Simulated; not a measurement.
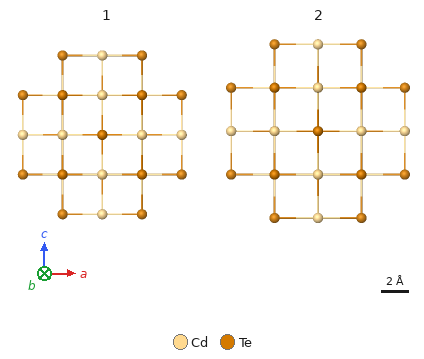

Two geometries of a crystal of CdTe (built on the LiH-225 type type), drawn at one scale. One is the start of a relaxation, the other its converged end. Style: ball-and-stick. Shown: the conventional cell (4 times the calculation's cell), along the b axis. Lengths and directions refer to the drawn axes.

Level of theory: DFT, PBEsol, plane waves, PAW. Set-up: plane-wave cutoff 420 eV; k-point mesh 6 × 6 × 6; occupations fermi dirac; smearing width 0.03 eV; no spin polarisation; cell and atoms relaxed; force threshold 0.01 eV/Å; at most 120 steps.

Which one is relaxed?

Answer. Structure 1 is the relaxed one. After 4 accepted moves (5 points after the start) the energy has fallen by 259 meV per atom. All forces vanish by symmetry, so only the cell relaxes. Pressure: −7.64 GPa at the start and −0.03 GPa at the end. At 1 point the geometry stayed and the basis and grid were re-selected for the new cell (energy shift of 1.0 meV per atom at most each time). No atom moves by more than 0.005 Å relative to the cell. The volume changes by −23.5 %, with a = b = c 6.564 → 6.004 Å (−8.5 %). Near-neighbour distances that change, for instance: Cd–Te 3.282 → 3.002 Å. The space group stays Fm-3m (No. 225).

Timing: the PBEsol relaxation behind this (2 atoms in its input) took 3.6 s of wall time on 2 threads of AMD EPYC 7R13 (Zen 3), with a peak memory of 0.49 GiB. Command: `dft run input.yaml --threads 2 --pin off --max-ram 29491MiB --backend cpu --events-out ev --progress --plain --runs-dir out`. The host was shared, and the program was a development build.
